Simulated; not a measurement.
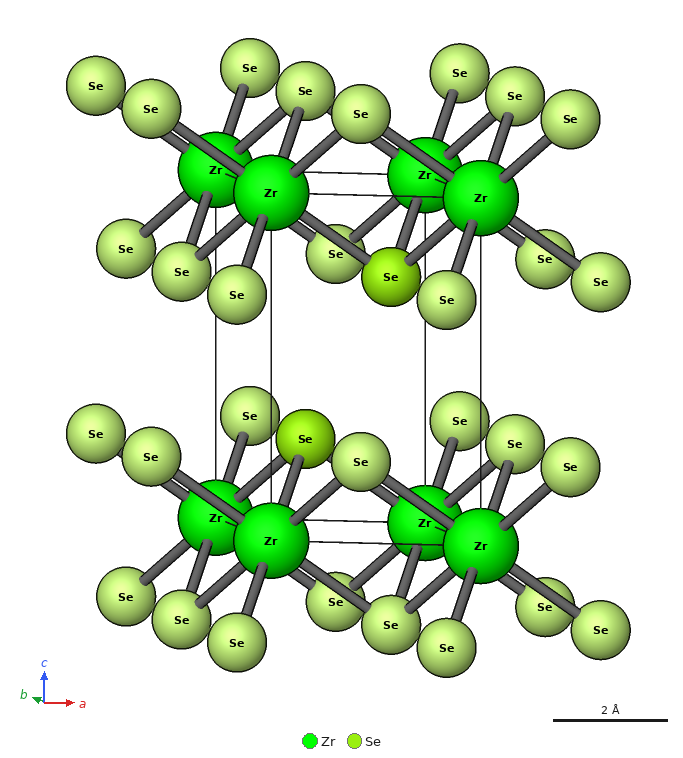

View slightly off an axis, drawn as a ball-and-stick model. The unit cell is drawn as a box. Atoms of adjacent cells appear where they bond to atoms in the box, in fainter colours.

ZrSe₂, a = 3.789 Å, b = 3.706 Å, c = 6.180 Å, α = 90.00°, β = 90.00°, γ = 117.84°. Strictly the space group is P-1 (No. 2, within 0.01 Å). It is a distorted form of a primitive hexagonal structure, space group P-3m1 (No. 164) within 0.45 Å: cadmium iodide (CdI₂, 1T) type. The model was built from a structure type filled with these elements by a generator (whether the compound takes this form wasn't checked). The cell was then strained or its atoms displaced on purpose. It went into a calculation with the program.

This one geometry was computed with an electronic-structure code (DFT, plane waves, PAW) at three levels of theory: HSE06, PBE and r2SCAN.

How does the band gap change with the level of theory?

Answer. PBE: a gap of 0.12 eV, indirect; r2SCAN: a gap of 0.42 eV, indirect; HSE06: a gap of 0.74 eV, indirect.

Collect the results in a table.

Answer.
| level | cutoff (eV) | k-mesh of the run's cell | gap (eV) | pressure (GPa) |
| --- | --- | --- | --- | --- |
| HSE06 | 420 | 6×6×4 | 0.74 | 0.4 |
| PBE | 420 | 12×12×4 | 0.12 | 1.5 |
| r2SCAN | 500 | 12×12×4 | 0.42 | 1.0 |

Gaps are taken on the k-mesh, the band path or extra points of each run.

Wall times with 3 atoms in the input: PBE single point, 33 s; r2SCAN single point, 78 s; HSE06 single point, 11 min. They ran on 2 threads of Arm Neoverse N1. Launch command: `dft run input.yaml --threads 2 --pin off --max-ram 2211MiB --backend cpu --events-out ev --progress --plain --runs-dir out`. The times give a sense of scale, and aren't a controlled comparison. The hosts were shared with other jobs. The program was a development build.
